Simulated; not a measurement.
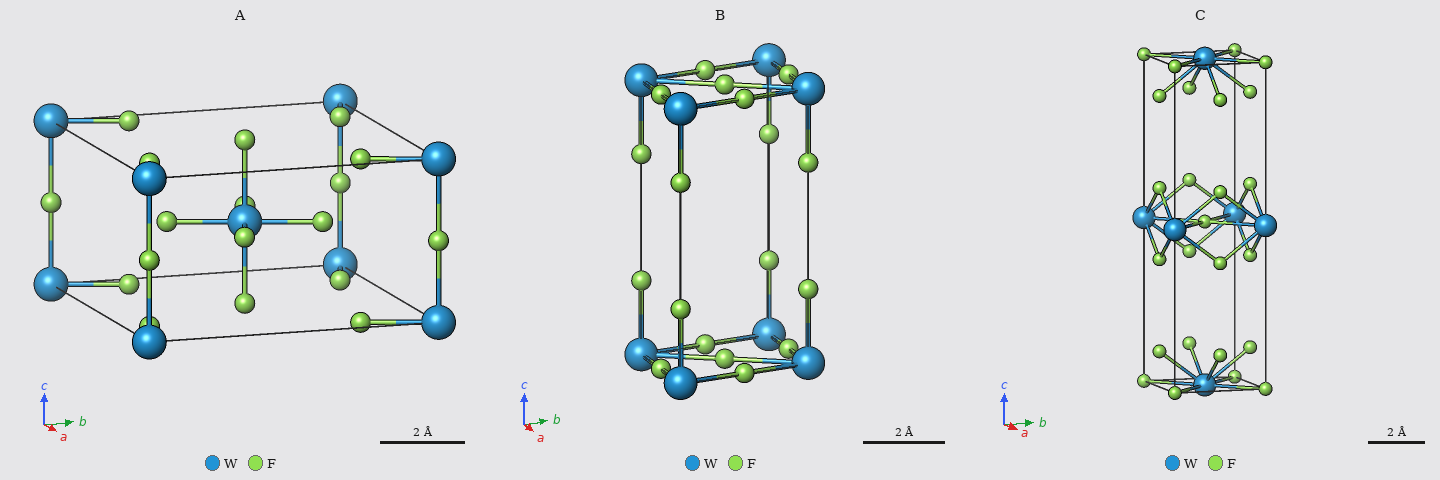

Three structures of WF₅, each relaxed to rest (conventional cells in solid outline, small ones repeated, each panel with its own scale). Method: DFT PBE, scalar-relativistic, plane waves, PAW, with collinear spins.

Question: Give the type and space group of each panel.

Answer: A: 12 atoms a cell on a body-centred tetragonal lattice, I4/m; B: 6 atoms a cell on a primitive hexagonal lattice, P6/mmm; C: 12 atoms a cell on a body-centred tetragonal lattice, I4/mmm.

Question: Which of these is lowest in energy, and how far above it do the others lie?

Answer: A, then B (+535 meV/atom) and C (+906 meV/atom), energies at zero smearing.

Question: Collect the results in a table.

Answer:
| panel | structure | E − E(lowest) (meV/atom) | volume (Å³/atom) | gap (eV) |
| --- | --- | --- | --- | --- |
| A | I4/m | 0 | 18.0 | metal |
| B | P6/mmm | 535 | 18.6 | metal |
| C | I4/mmm | 906 | 11.9 | metal |

Some of these may be structure types tried for this composition rather than known phases, and the most stable form need not be among them. Gaps are taken on the k-mesh, the band path or extra points of each run.

Time and hardware: 3 timed runs behind this (PBE cell relaxation; inputs of 6 atoms) took 1.8 to 12 min of wall time each, on one thread of Intel Xeon 6975P-C (Granite Rapids). Launch command: `dft run input.yaml --threads 1 --pin off --max-ram 2560MiB --backend cpu --events-out ev --progress --plain --runs-dir out`. The hosts were shared with other jobs. The program was a development build.
